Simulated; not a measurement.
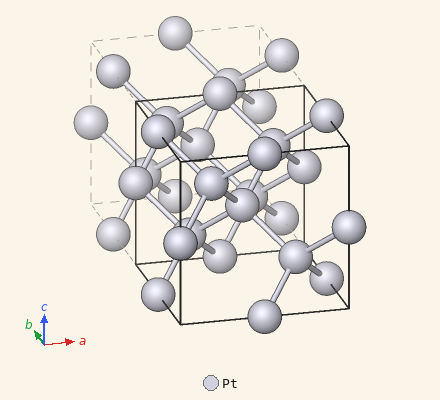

Pt (Fd-3m, No. 227): coordinates from a relaxation with DFT, PBE, plane waves (420 eV) with PAW, scalar-relativistic; the starting structure was generated, so it need not be a known form of this composition.

Space group Fd-3m:1 (No. 227). a = 5.780 Å, b = 5.780 Å, c = 5.780 Å, α = 90.00°, β = 90.00°, γ = 90.00°
```tsv
atom	site	symmetry	x	y	z
Pt	8b	-43m	0.2500	0.2500	0.7500
```

What will a map of the projected electrostatic potential along [110] show? Computed as the sum of neutral-atom potentials (tabulated electron scattering factors, B = 0.3 Å²) projected along the beam and smoothed by 0.25 Å; brighter is more positive. The display is stretched by a gamma of 0.6; percentages refer to the linear signal.

Answer. The columns repeat on a centred rectangular net of 4.09 × 5.78 Å (plane group c2mm). All columns are alike (Pt). The shortest distance between visible columns is 1.44 Å in projection. Along the beam the structure repeats every 4.09 Å (by the cell; the image doesn't show it).

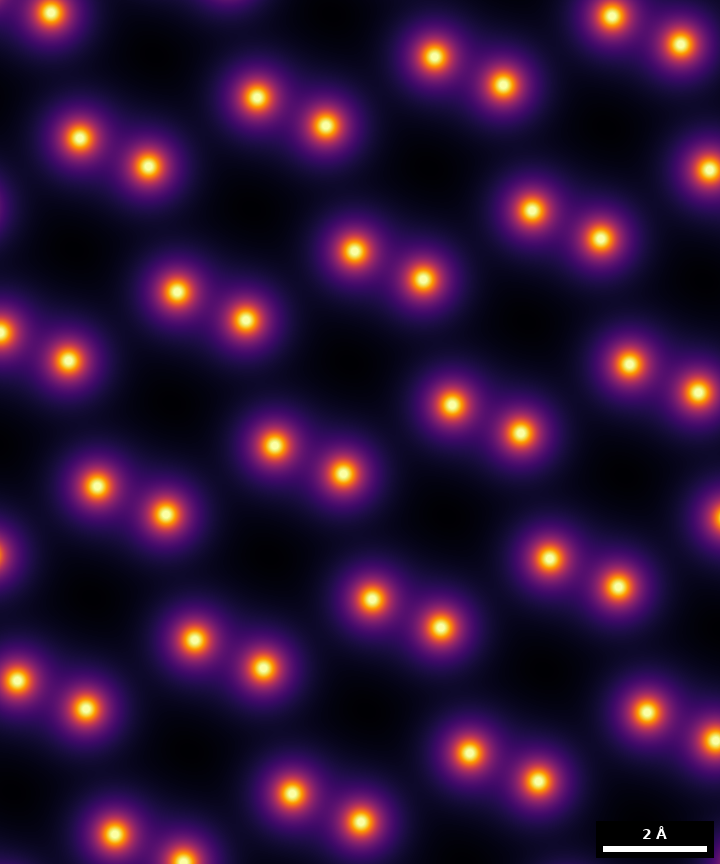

The simulated image.

Time and hardware: the PBE relaxation behind this (2 atoms in its input) needed 17 s of wall time on one thread of Intel Xeon Platinum 8259CL (Skylake/Cascade Lake). Command: `dft run input.yaml --threads 1 --pin off --max-ram 3584MiB --backend cpu --events-out ev --progress --plain --runs-dir out`. The host was shared, and the program was a development build.
